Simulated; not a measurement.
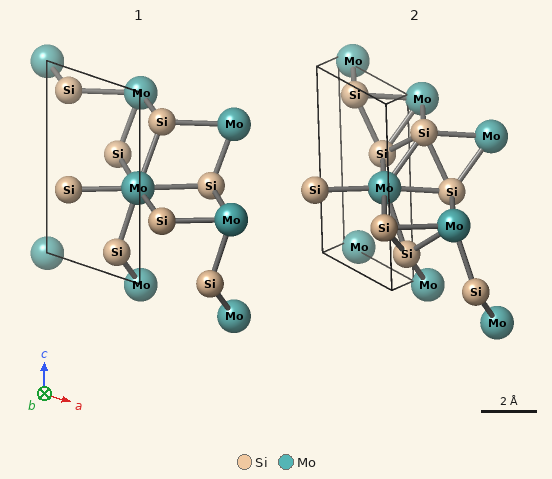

Two geometries of solid Si2Mo (built on the Be2C-225 type type), drawn at one scale. One is the start of a relaxation, the other its converged end. A ball-and-stick model of the cell of the calculation, reduced to other axes, repeated 2 × 1 × 1 with one cell outlined, seen along the b axis. Lengths and directions refer to the drawn axes.

Theory: DFT, PBEsol, plane waves, PAW. (plane-wave cutoff 420 eV; k-point mesh 6 × 6 × 6; occupations fermi dirac; smearing width 0.05 eV; no spin polarisation; cell and atoms relaxed; force threshold 0.01 eV/Å; at most 120 steps)

Q: Which one is relaxed?

A: Structure 2 is the relaxed one. Case: shaken. A Si atom moves most relative to the cell: 0.94 Å roughly along [−3 −2 0]. Largest moves by element: Si 0.94 Å, Mo 0.58 Å. Cell: a 4.134 → 3.302 Å (−20.1 %), b 4.141 → 4.535 Å (+9.5 %), c 7.068 → 6.880 Å (−2.7 %), α 90.6° → 81.7°, β 106.0° → 118.7°, γ 118.7° → 111.4°. Volume −16.3 %. Near-neighbour distances that change, for instance: Si–Si 5.103 → 2.610 Å, Mo–Si 4.884 → 2.578 Å, Mo–Si 4.763 → 2.578 Å, Si–Si 4.253 → 2.913 Å. New near contacts form, among them: Mo–Si (4.76 → 2.58 Å), Mo–Si (4.88 → 2.58 Å). Among the angles between lasting bonds that change: Mo–Si–Mo 109.6° → 73.9°, Mo–Si–Mo 113.2° → 77.7°, Mo–Si–Mo 108.7° → 73.9°. The space group (tolerance 0.01 Å) goes from P1 (No. 1) to C2/m (No. 12). Over 16 accepted moves (18 points after the start) the energy falls by 815 meV per atom. The largest force component goes from 1.1 to 0.0011 eV/Å. The pressure goes from −1.43 to −0.01 GPa. The SCF was repeated twice at an unchanged geometry on a basis and grid sized afresh for the cell, which shifted the energy by 3.5 meV per atom at most.

Timing: the PBEsol relaxation behind this (6 atoms in its input) took 3.7 min on 2 threads of Arm Neoverse V2, with a peak memory of 0.53 GiB. Command: `dft run input.yaml --threads 2 --pin off --max-ram 2211MiB --backend cpu --events-out ev --progress --plain --runs-dir out`. The host was shared, and the program was a development build.
